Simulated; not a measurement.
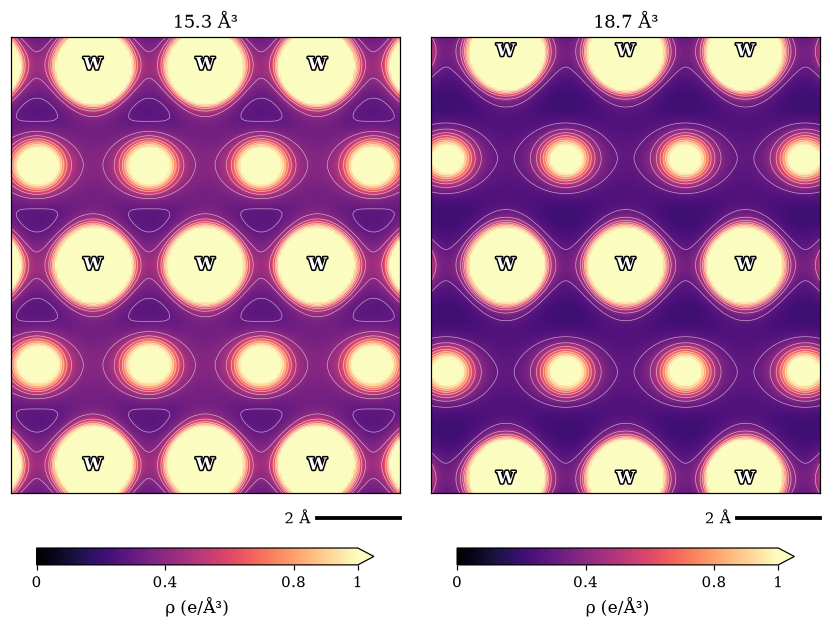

W. The valence charge density (pseudo) of cells scaled evenly to different volumes (given per atom above each panel), on the (100) plane of each (indices in the axes of the cell below), at one length scale and on one colour scale.

A generated structure, not necessarily the stable one.

These are results of DFT, revPBE, plane waves (420 eV) with PAW, scalar-relativistic, not measurements.

The density is the valence pseudo-density of a PAW calculation; it isn't the true density close to the nuclei.

The largest cell:

```
CELL_PARAMETERS angstrom
2.89230 0.00000 0.00000
-1.44615 2.50480 0.00000
0.00000 0.00000 5.15827
ATOMIC_POSITIONS crystal
W 0.33333 0.66667 0.25000
W 0.66667 0.33333 0.75000
```

| volume (Å³/atom) | W–W contact in the plane (Å) | ρ at its midpoint (e/Å³) | 
| --- | --- | --- |
| 15.35 | 2.709 | 0.440 | 
| 16.68 | 2.785 | ? | 
| 18.68 | 2.892 | 0.339 | 

Estimate the missing row, and compare with the calculation.

Answer. Over the known rows ln ρ falls by 1.42 per Å of W–W distance (the line through the two), which gives 0.395 e/Å³ at 2.785 Å; the calculation gives 0.394 e/Å³.

Time and hardware: 3 timed runs behind this (inputs of 2 atoms) took 2 to 4.6 s of wall time each, on 2 threads of Arm Neoverse V1. The hosts were shared with other jobs. The program was a development build.
